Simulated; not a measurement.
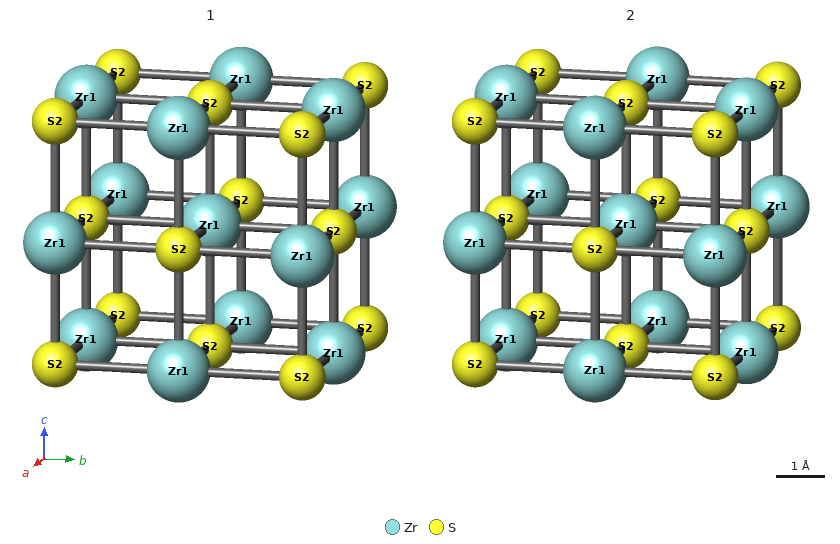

Two geometries of a crystal of ZrS (built on the rocksalt type): one is the relaxed structure, the other was perturbed away from it. The picture is a ball-and-stick view of the conventional cell (4 times the calculation's cell), seen slightly off an axis. Lengths and directions refer to the drawn axes.

Theory: DFT PBE, spin-orbit coupling, plane waves, PAW. Settings: plane-wave cutoff 420 eV; k-point mesh 12 × 12 × 12; occupations gaussian; smearing width 0.05 eV; spin-orbit.

Q: Which one is perturbed?

A: Structure 1 is the perturbed one. The cell is strained by +3.0 % along b and none across it (volume +3.0 %), the atoms keeping their fractional coordinates. No relaxation follows. The energy rises by 13.2 meV per atom. Pressure: −0.1 GPa before, −3.5 GPa after. The principal stresses (compression positive) are −7.4 GPa along b and −1.5 GPa across it. All forces vanish by symmetry. It is metallic before and after. Among the bonded contacts that change: S–Zr 2.614 → 2.614 to 2.692 Å. The space group (tolerance 0.01 Å) goes from Fm-3m (No. 225) to I4/mmm (No. 139).

Timing: of two timed runs behind this (PBE single point with spin-orbit coupling; inputs of 2 atoms), the shorter needed 4.9 s of wall time and the longer 10 s, on 4 threads of Arm Neoverse V2. The hosts were shared, so the times are rough. The program was a development build.
